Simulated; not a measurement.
## Run report: Au, single-point calculation (part 2 of 2)

Au (slab, 6 atoms in the cell); DFT, PBE, all-electron LAPW, scalar-relativistic, no spin polarisation; 12×9×1 k-mesh, Fermi–Dirac smearing of 0.05 eV.

Geometry of the input (Å; fractional positions):
```
2.9401  0.0000  0.0000
0.0000  4.1579  0.0000
0.0000  0.0000  23.3502
Au 0.2500  0.2500  0.3426
Au 0.7500  0.7500  0.4056
Au 0.2500  0.2500  0.4685
Au 0.7500  0.7500  0.5315
Au 0.2500  0.2500  0.5944
Au 0.7500  0.7500  0.6574
```

What the program printed, continued
```
  k-point 2: bands = ["-316.7834", "-316.7834", "-316.7824", "-316.7824", "-316.7787", "-316.7787", "-316.7681", "-316.7681", "-316.7676", "-316.7676", "-316.6777", "-316.6777", "-316.6687", "-316.6687", "-316.6660", "-316.6660", "-316.6624", "-316.6624", "-316.6586", "-316.6586", "-316.1519", "-316.1519", "-316.1480", "-316.1480", "-316.1406", "-316.1406", "-316.1405", "-316.1405", "-316.1393", "-316.1393", "-99.4912", "-99.4866", "-99.3714", "-99.3713", "-98.8438", "-98.8438", "-72.5315", "-72.5313", "-72.5249", "-72.5248",
      "-72.5245", "-72.5244", "-72.5218", "-72.5217", "-72.5174", "-72.5173", "-72.5150", "-72.5150", "-72.5120", "-72.5119", "-72.4197", "-72.4197", "-72.4151", "-72.4151", "-72.4143", "-72.4143", "-72.4110", "-72.4110", "-72.4076", "-72.4076", "-72.4053", "-72.4053", "-72.4026", "-72.4026", "-71.8964", "-71.8964", "-71.8963", "-71.8963", "-71.8888", "-71.8888", "-71.8843", "-71.8843", "-71.8837", "-71.8837", "-71.8807", "-71.8807", "-71.8805", "-71.8805", "-50.9996", "-50.9710",
      "-50.9301", "-50.9096", "-50.9065", "-50.8797", "-50.8241", "-50.8184", "-50.7974", "-50.7923", "-50.7760", "-50.7756", "-50.3012", "-50.3012", "-50.2846", "-50.2846", "-50.2621", "-50.2620", "-2.4923", "-1.3381", "-0.4767", "-0.3884", "-0.0591", "0.1623", "0.3054", "1.0890", "1.2831", "1.3364", "1.4869", "1.5487", "1.6442", "1.7713", "1.8753", "1.8868", "2.0221", "2.3291", "2.3420", "2.4493", "2.6172", "2.6730", "2.8455", "2.9202",
      "3.1884", "3.2797", "3.2819", "3.4836", "3.7297", "3.8029", "3.9499", "3.9591", "4.0258", "5.2575", "5.7717", "7.1510", "7.9281", "9.1784", "10.2694", "10.9582", "11.8286", "11.8580", "12.0574", "13.7581", "14.0987", "14.1250", "15.3693", "15.5003", "15.9771", "16.4178", "16.7751", "17.0188", "17.2138", "17.4212", "17.7602", "18.1551", "19.1665", "19.2175", "19.2523"]
  k-point 34: bands = ["-316.7834", "-316.7834", "-316.7824", "-316.7824", "-316.7787", "-316.7787", "-316.7681", "-316.7681", "-316.7676", "-316.7676", "-316.6777", "-316.6777", "-316.6687", "-316.6687", "-316.6660", "-316.6660", "-316.6624", "-316.6624", "-316.6586", "-316.6586", "-316.1519", "-316.1519", "-316.1480", "-316.1480", "-316.1406", "-316.1406", "-316.1405", "-316.1405", "-316.1393", "-316.1393", "-99.4859", "-99.4859", "-99.3684", "-99.3684", "-98.8408", "-98.8408", "-72.5313", "-72.5313", "-72.5251", "-72.5251",
      "-72.5247", "-72.5247", "-72.5217", "-72.5217", "-72.5173", "-72.5173", "-72.5148", "-72.5148", "-72.5120", "-72.5120", "-72.4196", "-72.4196", "-72.4151", "-72.4151", "-72.4143", "-72.4143", "-72.4115", "-72.4115", "-72.4074", "-72.4074", "-72.4052", "-72.4052", "-72.4027", "-72.4027", "-71.8968", "-71.8968", "-71.8962", "-71.8962", "-71.8886", "-71.8886", "-71.8843", "-71.8843", "-71.8837", "-71.8837", "-71.8807", "-71.8807", "-71.8805", "-71.8805", "-51.0115", "-51.0115",
      "-50.9397", "-50.9397", "-50.9279", "-50.9279", "-50.8559", "-50.8559", "-50.8180", "-50.8180", "-50.7910", "-50.7910", "-50.3908", "-50.3908", "-50.2780", "-50.2780", "-50.2556", "-50.2556", "-0.6136", "-0.6136", "0.2842", "0.2842", "0.4859", "0.4859", "1.0264", "1.0264", "1.2210", "1.2210", "1.5099", "1.5099", "1.5755", "1.5755", "1.7243", "1.7243", "2.4172", "2.4172", "2.5347", "2.5347", "3.0187", "3.0187", "3.4568", "3.4568",
      "3.8344", "3.8344", "3.9508", "3.9508", "4.0699", "4.0699", "6.1336", "6.1336", "8.0968", "8.0968", "8.7720", "8.7720", "9.0427", "9.0427", "9.5174", "9.5174", "10.5710", "10.5710", "12.7090", "12.7090", "14.1037", "14.1037", "14.7708", "14.7708", "15.9277", "15.9277", "16.2802", "16.2802", "16.8177", "16.8177", "17.0629", "17.0629", "17.6915", "17.6915", "17.7744"]
--- Löwdin populations: 6 sites ---
  site symbol       q [e]
     0     Au     78.9727
     1     Au     78.8538
     2     Au     78.8288
     3     Au     78.8288
     4     Au     78.8538
     5     Au     78.9727
  spilling = 0.001454 (of n_electrons = 474.000000)
```

File dos.tsv
```
# E-E_F[eV]	g_bin_mean(E)[states/eV]	N(E)
# format = dft-dos/2
# fermi_ev = 5.758002
# fermi_mp_grid = 12 9 1
# fermi_mp_shift = 0 0 0
# tetrahedron_fermi_ev = 5.702597
# g_bin_mean(E): the states in a bin one row spacing wide, centred on E, divided by that spacing. States that the method places at a single energy (under output.dos.method: tetrahedron, those of a tetrahedron whose four corners have one energy) are counted whole in the row whose bin holds that energy (on the edge of two bins, in the lower row). The sum of g_bin_mean over a run of rows, times the row spacing, is the number of states from half a spacing under the first of them to half a spacing over the last (a plain sum, not the trapezoid rule).
-14.000000	0.000000e0	1.920000e2
-13.800000	0.000000e0	1.920000e2
-13.600000	0.000000e0	1.920000e2
-13.400000	0.000000e0	1.920000e2
-13.200000	0.000000e0	1.920000e2
-13.000000	0.000000e0	1.920000e2
-12.800000	0.000000e0	1.920000e2
-12.600000	0.000000e0	1.920000e2
-12.400000	0.000000e0	1.920000e2
-12.200000	0.000000e0	1.920000e2
-12.000000	0.000000e0	1.920000e2
-11.800000	0.000000e0	1.920000e2
-11.600000	0.000000e0	1.920000e2
-11.400000	0.000000e0	1.920000e2
-11.200000	0.000000e0	1.920000e2
-11.000000	0.000000e0	1.920000e2
-10.800000	0.000000e0	1.920000e2
-10.600000	0.000000e0	1.920000e2
-10.400000	0.000000e0	1.920000e2
-10.200000	0.000000e0	1.920000e2
-10.000000	0.000000e0	1.920000e2
-9.800000	0.000000e0	1.920000e2
-9.600000	0.000000e0	1.920000e2
-9.400000	0.000000e0	1.920000e2
-9.200000	0.000000e0	1.920000e2
-9.000000	0.000000e0	1.920000e2
-8.800000	2.729994e-2	1.920000e2
-8.600000	4.229799e-1	1.920440e2
-8.400000	4.076540e-1	1.921287e2
-8.200000	4.683695e-1	1.922187e2
-8.000000	4.512766e-1	1.923098e2
-7.800000	4.809906e-1	1.924028e2
-7.600000	5.186749e-1	1.925027e2
-7.400000	6.089590e-1	1.926096e2
-7.200000	1.210119e0	1.927962e2
-7.000000	1.472263e0	1.930504e2
-6.800000	1.664149e0	1.933743e2
-6.600000	2.078922e0	1.937570e2
-6.400000	4.365664e0	1.942516e2
-6.200000	6.173961e0	1.954802e2
-6.000000	7.123237e0	1.966216e2
-5.800000	8.819599e0	1.983136e2
-5.600000	1.096314e1	2.003577e2
-5.400000	8.793314e0	2.024582e2
-5.200000	1.001612e1	2.042877e2
-5.000000	6.008623e0	2.057344e2
-4.800000	1.377167e1	2.075901e2
-4.600000	1.183491e1	2.101706e2
-4.400000	1.253952e1	2.128798e2
-4.200000	1.723722e1	2.157003e2
-4.000000	1.822220e1	2.193393e2
-3.800000	1.735949e1	2.228632e2
-3.600000	9.745512e0	2.258877e2
-3.400000	1.115551e1	2.274887e2
-3.200000	1.742944e1	2.301418e2
-3.000000	1.463856e1	2.337707e2
-2.800000	1.330788e1	2.366953e2
-2.600000	1.548722e1	2.392611e2
-2.400000	1.392854e1	2.424025e2
-2.200000	1.517111e1	2.449350e2
-2.000000	2.108150e1	2.490751e2
-1.800000	1.627266e1	2.529374e2
-1.600000	4.846678e0	2.549212e2
-1.400000	2.304249e0	2.554677e2
-1.200000	1.854849e0	2.558739e2
-1.000000	1.651837e0	2.562222e2
-0.800000	1.616633e0	2.565424e2
-0.600000	1.633692e0	2.568692e2
-0.400000	2.358133e0	2.572657e2
-0.200000	2.043199e0	2.577111e2
0.000000	1.904691e0	2.580995e2
0.200000	2.210082e0	2.585066e2
0.400000	2.084770e0	2.589776e2
0.600000	1.613057e0	2.593158e2
0.800000	1.652231e0	2.596391e2
1.000000	1.845545e0	2.599883e2
1.200000	2.074454e0	2.603726e2
1.400000	2.280221e0	2.608204e2
1.600000	2.798395e0	2.612978e2
1.800000	2.205935e0	2.618345e2
2.000000	2.103415e0	2.622577e2
2.200000	2.059582e0	2.626765e2
2.400000	1.961645e0	2.630764e2
2.600000	2.137845e0	2.634813e2
2.800000	2.619063e0	2.639525e2
3.000000	2.260283e0	2.644795e2
3.200000	1.122577e0	2.647810e2
3.400000	1.571364e0	2.650479e2
3.600000	1.800898e0	2.653860e2
3.800000	2.471224e0	2.657833e2
4.000000	3.217123e0	2.664073e2
4.200000	2.127811e0	2.669460e2
4.400000	1.748385e0	2.673102e2
4.600000	2.262636e0	2.676820e2
4.800000	2.448974e0	2.681869e2
5.000000	2.989068e0	2.687491e2
5.200000	3.194165e0	2.693298e2
5.400000	4.208749e0	2.700707e2
5.600000	3.731292e0	2.708966e2
5.800000	2.850143e0	2.715495e2
6.000000	3.626929e0	2.721604e2
6.200000	4.040982e0	2.729419e2
6.400000	4.025852e0	2.737846e2
6.600000	4.013097e0	2.745716e2
6.800000	3.718365e0	2.753116e2
7.000000	4.872459e0	2.762818e2
7.200000	3.231976e0	2.769699e2
7.400000	5.106553e0	2.778219e2
7.600000	3.706877e0	2.787936e2
7.800000	3.302525e0	2.794036e2
8.000000	3.878679e0	2.801777e2
```

File populations.tsv
```
# site	symbol	l	j	q
# orbitals = lowdin
# n_electrons = 474.000000
# spilling = 0.001454
# projection_atom_Au: 1s2 2s2 2p6 3s2 3p6 3d10 4s2 4p6 4d10 4f14 5s2 5p6 5d10 6s1
0	Au	0_1S	-	2.000000
0	Au	0_2S	-	1.999998
0	Au	0_3S	-	1.999978
0	Au	0_4S	-	1.999783
0	Au	0_5S	-	1.996796
0	Au	0_6S	-	1.170164
0	Au	1_2P	-	6.000000
0	Au	1_3P	-	6.000000
0	Au	1_4P	-	5.999992
0	Au	1_5P	-	5.998941
0	Au	2_3D	-	10.000000
0	Au	2_4D	-	9.999999
0	Au	2_5D	-	9.807102
0	Au	3_4F	-	13.999997
1	Au	0_1S	-	2.000000
1	Au	0_2S	-	1.999997
1	Au	0_3S	-	1.999961
1	Au	0_4S	-	1.999621
1	Au	0_5S	-	1.994392
1	Au	0_6S	-	1.091496
1	Au	1_2P	-	6.000000
1	Au	1_3P	-	6.000000
1	Au	1_4P	-	5.999994
1	Au	1_5P	-	5.999166
1	Au	2_3D	-	10.000000
1	Au	2_4D	-	9.999998
1	Au	2_5D	-	9.769197
1	Au	3_4F	-	13.999997
2	Au	0_1S	-	2.000000
2	Au	0_2S	-	1.999997
2	Au	0_3S	-	1.999958
2	Au	0_4S	-	1.999589
2	Au	0_5S	-	1.993932
2	Au	0_6S	-	1.068486
2	Au	1_2P	-	6.000000
2	Au	1_3P	-	6.000000
2	Au	1_4P	-	5.999994
2	Au	1_5P	-	5.999154
2	Au	2_3D	-	10.000000
2	Au	2_4D	-	9.999998
2	Au	2_5D	-	9.767678
2	Au	3_4F	-	13.999997
3	Au	0_1S	-	2.000000
3	Au	0_2S	-	1.999997
3	Au	0_3S	-	1.999958
3	Au	0_4S	-	1.999589
3	Au	0_5S	-	1.993932
3	Au	0_6S	-	1.068486
3	Au	1_2P	-	6.000000
3	Au	1_3P	-	6.000000
3	Au	1_4P	-	5.999994
3	Au	1_5P	-	5.999154
3	Au	2_3D	-	10.000000
3	Au	2_4D	-	9.999998
3	Au	2_5D	-	9.767678
3	Au	3_4F	-	13.999997
4	Au	0_1S	-	2.000000
4	Au	0_2S	-	1.999997
4	Au	0_3S	-	1.999961
4	Au	0_4S	-	1.999621
4	Au	0_5S	-	1.994392
4	Au	0_6S	-	1.091496
4	Au	1_2P	-	6.000000
4	Au	1_3P	-	6.000000
4	Au	1_4P	-	5.999994
4	Au	1_5P	-	5.999166
4	Au	2_3D	-	10.000000
4	Au	2_4D	-	9.999998
4	Au	2_5D	-	9.769197
4	Au	3_4F	-	13.999997
5	Au	0_1S	-	2.000000
5	Au	0_2S	-	1.999998
5	Au	0_3S	-	1.999978
5	Au	0_4S	-	1.999783
5	Au	0_5S	-	1.996796
5	Au	0_6S	-	1.170164
5	Au	1_2P	-	6.000000
5	Au	1_3P	-	6.000000
5	Au	1_4P	-	5.999992
5	Au	1_5P	-	5.998941
5	Au	2_3D	-	10.000000
5	Au	2_4D	-	9.999999
5	Au	2_5D	-	9.807102
5	Au	3_4F	-	13.999997
```

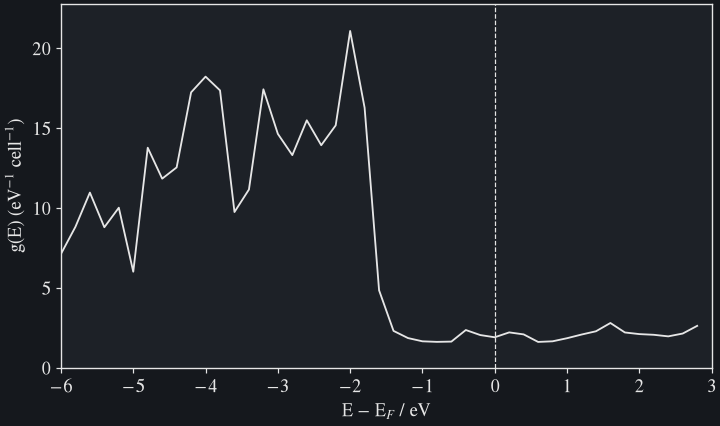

Density of states, with energies from the Fermi level. There are states at the Fermi level: a metal at this level of theory.

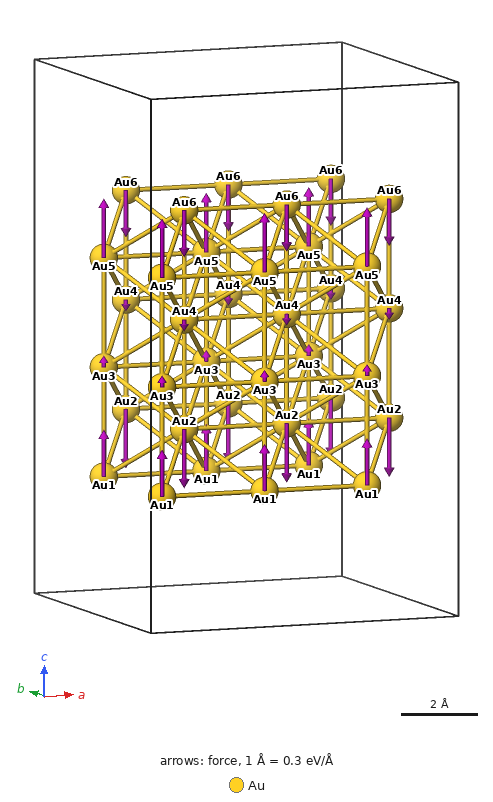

Forces on the atoms as pink arrows (ball-and-stick view of the 3 × 2 repeat of the cell, with the vacuum cut short, seen slightly off an axis; atoms are numbered from 1 in the order of the input). The largest act on Au2, Au5 (0.48 eV/Å); Au1, Au6 (0.38 eV/Å). The geometry is not a stationary point of this energy.

Key numbers

- outcome: converged
- electrons in bands: 258
- free energy: −3103347.8228 eV
- Fermi energy: 5.758 eV
- electronic character: metal
- largest force (length of the vector): 0.479 eV/Å
- wall time: 3 min (CPU time 5.9 min)
- peak memory: 1.9 GiB

Spin–orbit coupling is left out, which matters for Au.

Hardware: 2 threads of Intel Xeon 6975P-C (Granite Rapids). The host was shared with other jobs. The program was a development build.
